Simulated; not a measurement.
**In: a changed input and its effect**

System: In (C2/c, 2 atoms in the cell).
Method of run A: DFT, RPBE, plane waves (420 eV) with PAW, scalar-relativistic, no spin polarisation.

Text and figures count atoms from 1; the logs count them from 0 in places.

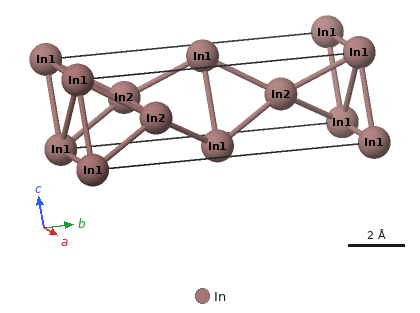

Figure 1. The input geometry (ball-and-stick view of the cell 2 times as large as that of the calculation, set on its symmetry axes, seen slightly off an axis; atoms are numbered from 1 in the order of the input). Near neighbours in the crystal (not all of them lie inside the picture): In has 10 In at 3.15 to 3.41 Å.

**The input, run A**
```yaml
crystal:
  lattice:
    - [-3.8471720589, 3.8180349314, 1.5743474881]
    - [3.8180349314, -3.8471720589, 1.5743474881]
    - [2.1211172049, 2.1211172049, -1.6277121905]
  atoms:
    - { symbol: In, position: [0.9990946252, 0.0009053748, 1.0] }
    - { symbol: In, position: [0.7509053748, 0.2490946252, 0.5] }
hamiltonian:
  xc: rpbe
  pseudopotentials:
    kind: paw
    paw:
      In: "pseudopotentials/In.paw"
basis:
  ecutwfc: 420
  fft_grid_basis: typed
kpoints:
  mp_grid: { grid: [13, 13, 11], shift: [0, 0, 0] }
magnetization:
  spin_polarized: false
scf:
  occupations: { method: fermi_dirac, width: 0.1 }
  lower_state_search: "off"
output:
  stress: true
```

Command:
```bash
dft run input.yaml --threads 2 --pin off --max-ram 5120MiB --backend cpu --events-out ev --progress --plain --runs-dir out
```

Hardware: 2 threads of Arm Neoverse V1, 24 GiB of memory available, shared host.

**Output, shortened to warnings, some set-up lines, iterations and results (run A)**
```
Basis set: ecut = 420 eV, 999 PW (Γ)
Symmetry: 4 space group operations
k-points: 504 of 1859
Initial density: superposition of atomic densities (neutral atoms: chi_scale 0, normalization atom), corrected by the library's trained network
[...]
SCF iter   1: F=—  HF=-11212.441945 eV  |F-HF|=—  |Δ(HF+E_count)|=         —  Δρ=3.89e-3  dr2=3.91e-3  ethr=1.77e-3  ⟨swp⟩=5.6  Hψ=41736  notcnv=0
SCF iter   2: F=—  HF=-11212.440030 eV  |F-HF|=—  |Δ(HF+E_count)|=   1.92e-3  Δρ=1.53e-3  dr2=6.22e-4  ethr=1.50e-5  ⟨swp⟩=2.1  Hψ=17612  notcnv=0
SCF iter   3: F=—  HF=-11212.440105 eV  |F-HF|=—  |Δ(HF+E_count)|=   7.52e-5  Δρ=5.40e-4  dr2=9.24e-5  ethr=2.39e-6  ⟨swp⟩=1.7  Hψ=10410  notcnv=0
SCF iter   4: F=—  HF=-11212.440142 eV  |F-HF|=—  |Δ(HF+E_count)|=   3.73e-5  Δρ=1.09e-4  dr2=7.65e-6  ethr=3.56e-7  ⟨swp⟩=3.0  Hψ=15117  notcnv=0
SCF iter   5: F=—  HF=-11212.440143 eV  |F-HF|=—  |Δ(HF+E_count)|=   2.95e-7  Δρ=1.30e-5  dr2=1.14e-7  ethr=2.94e-8  ⟨swp⟩=2.1  Hψ=15054  notcnv=0
SCF iter   6: F=-11212.440143 eV  HF=-11212.440143 eV  |F-HF|=2.82e-10  |Δ(HF+E_count)|=   6.51e-8  Δρ=4.15e-6  dr2=7.80e-9  ethr=3.85e-10  ⟨swp⟩=4.0  Hψ=25936  notcnv=0
SCF 1 converged in 6 iterations: F = -11212.440143 eV  dr2 = 7.80e-9
SCF converged after 6 iterations
Free energy (F): -11212.440143 eV
Harris-Foulkes:  -11212.440143 eV  (|F-HF|=2.82e-10)
Internal energy: -11212.410368 eV  (E = F + TS)
E sigma→0 (E₀):  -11212.425255 eV
Entropy (-TS):   -0.029775 eV (-14.887 meV/atom)
Fermi energy:    10.783820 eV
--- Per-component energies (eV) ---
  E_band       = -35.063283
  E_kinetic    = 483.445810
  E_local      = -2119.252772  (includes V_loc(G=0)·N_el)
  E_nonlocal   = 731.754498
  E_hartree    = 833.611670
  E_xc         = -433.064707
  E_vxc        = -199.362471  (∫ρ·V_xc dr)
  E_paw        = -8321.325104  (= ΣΔE_a)
  E_vpaw       = -598.869595  (= ΣTr[D̂ρ^β])
  E_aug_tail   = 0.000052  (compensation charges beyond the density's cutoff)
  E_ewald      = -2387.714527
  E_core_change = 0.134712  (= ΣΔE_core)
  E_smearing   = -0.029775  (= −TS)
  E_closure    = -0.000000  (closes the sum)
  Σ components = -11212.440143   (vs F -11212.440143, Δ=0.00e0)
--- Stress (GPa, compression-positive) ---
        5.204636      -0.363146       0.200610
       -0.363146       5.204636       0.200610
        0.200610       0.200610       5.547006
  P = ⅓ Tr σ = 5.3188 GPa (53.188 kbar)
```

The input of run B differs as follows (lines with − go, lines with + come):
```diff
-    - [-3.8471720589, 3.8180349314, 1.5743474881]
-    - [3.8180349314, -3.8471720589, 1.5743474881]
-    - [2.1211172049, 2.1211172049, -1.6277121905]
+    - [-4.1189700838, 4.0877744538, 1.6855732226]
+    - [4.0877744538, -4.1189700838, 1.6855732226]
+    - [2.2709715546, 2.2709715546, -1.7427080762]
```

How does run B compare with run A?

With the same functional and potentials, run B lies 37.1 meV per atom lower. The pressure goes from 5.32 to −1.81 GPa. The volume per atom goes from 25.42 to 31.19 Å³. The number of SCF iterations is the same. The plane waves at Γ go from 999 to 1207.

**Output, shortened to warnings, some set-up lines, iterations and results (run B)**
```
Basis set: ecut = 420 eV, 1207 PW (Γ)
Symmetry: 4 space group operations
k-points: 504 of 1859
Initial density: superposition of atomic densities (neutral atoms: chi_scale 0, normalization atom), corrected by the library's trained network
[...]
SCF iter   1: F=—  HF=-11212.516392 eV  |F-HF|=—  |Δ(HF+E_count)|=         —  Δρ=3.44e-3  dr2=4.03e-3  ethr=1.77e-3  ⟨swp⟩=5.5  Hψ=41548  notcnv=0
SCF iter   2: F=—  HF=-11212.514309 eV  |F-HF|=—  |Δ(HF+E_count)|=   2.08e-3  Δρ=1.08e-3  dr2=4.04e-4  ethr=1.55e-5  ⟨swp⟩=2.0  Hψ=17671  notcnv=0
SCF iter   3: F=—  HF=-11212.514352 eV  |F-HF|=—  |Δ(HF+E_count)|=   4.34e-5  Δρ=4.29e-4  dr2=7.29e-5  ethr=1.55e-6  ⟨swp⟩=2.0  Hψ=14284  notcnv=0
SCF iter   4: F=—  HF=-11212.514379 eV  |F-HF|=—  |Δ(HF+E_count)|=   2.68e-5  Δρ=7.90e-5  dr2=4.84e-6  ethr=2.80e-7  ⟨swp⟩=3.0  Hψ=15283  notcnv=0
SCF iter   5: F=-11212.514380 eV  HF=-11212.514380 eV  |F-HF|=2.90e-8  |Δ(HF+E_count)|=   1.25e-6  Δρ=9.42e-6  dr2=8.53e-8  ethr=1.86e-8  ⟨swp⟩=2.3  Hψ=15104  notcnv=0
SCF iter   6: F=-11212.514380 eV  HF=-11212.514380 eV  |F-HF|=6.08e-10  |Δ(HF+E_count)|=   4.50e-8  Δρ=3.45e-6  dr2=4.85e-9  ethr=3.28e-10  ⟨swp⟩=3.0  Hψ=33765  notcnv=0
SCF 1 converged in 6 iterations: F = -11212.514380 eV  dr2 = 4.85e-9
SCF converged after 6 iterations
Free energy (F): -11212.514380 eV
Harris-Foulkes:  -11212.514380 eV  (|F-HF|=6.08e-10)
Internal energy: -11212.476524 eV  (E = F + TS)
E sigma→0 (E₀):  -11212.495452 eV
Entropy (-TS):   -0.037857 eV (-18.928 meV/atom)
Fermi energy:    8.101291 eV
--- Per-component energies (eV) ---
  E_band       = -99.772810
  E_kinetic    = 479.039073
  E_local      = -2366.328281  (includes V_loc(G=0)·N_el)
  E_nonlocal   = 731.375279
  E_hartree    = 924.943922
  E_xc         = -431.276170
  E_vxc        = -196.635706  (∫ρ·V_xc dr)
  E_paw        = -8320.208439  (= ΣΔE_a)
  E_vpaw       = -597.108890  (= ΣTr[D̂ρ^β])
  E_aug_tail   = 0.000051  (compensation charges beyond the density's cutoff)
  E_ewald      = -2230.156672
  E_core_change = 0.134712  (= ΣΔE_core)
  E_smearing   = -0.037857  (= −TS)
  E_closure    = -0.000000  (closes the sum)
  Σ components = -11212.514380   (vs F -11212.514380, Δ=0.00e0)
--- Stress (GPa, compression-positive) ---
       -1.904971      -0.182721       0.054366
       -0.182721      -1.904971       0.054366
        0.054366       0.054366      -1.621532
  P = ⅓ Tr σ = -1.8105 GPa (-18.105 kbar)
```

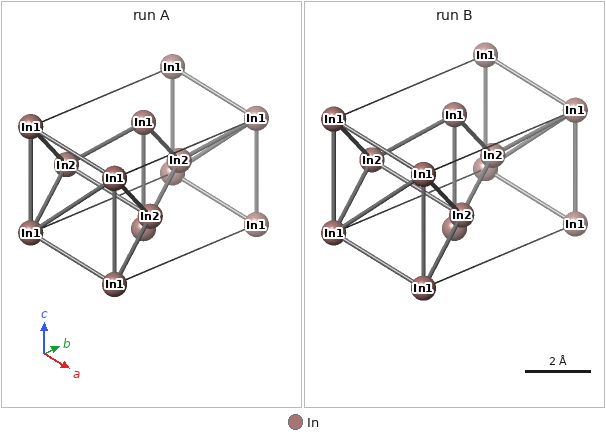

Figure 2. The two input geometries at one scale (ball-and-stick view of the cell 2 times as large as that of the calculation, set on its symmetry axes, seen slightly off an axis). No atom moves by more than 0.005 Å relative to the cell. The drawn cell changes as follows: a 3.149 → 3.371 Å (+7.1 %), b 10.840 → 11.606 Å (+7.1 %), c 3.327 → 3.562 Å (+7.1 %); the volume changes by +22.7 %. Among the contacts that change: In1–In1 3.413 → 3.654 Å, In1–In2 3.197 → 3.422 Å.

**The two runs side by side**

| quantity | run A | run B |
| --- | --- | --- |
| outcome | converged | converged |
| free energy per atom (eV) | −5606.2201 | −5606.2572 |
| energy per atom, smearing taken to zero (eV) | −5606.2126 | −5606.2477 |
| pressure (GPa) | 5.32 | −1.81 |
| volume per atom (Å³) | 25.42 | 31.19 |
| SCF iterations | 6 | 6 |
| irreducible k-points | 504 | 504 |
| plane waves at Γ | 999 | 1207 |
| wall time (shared host) | 11 s | 14 s |

For run A: The cell is under a pressure of 5.3 GPa at this level, so it is not at its volume of zero pressure.
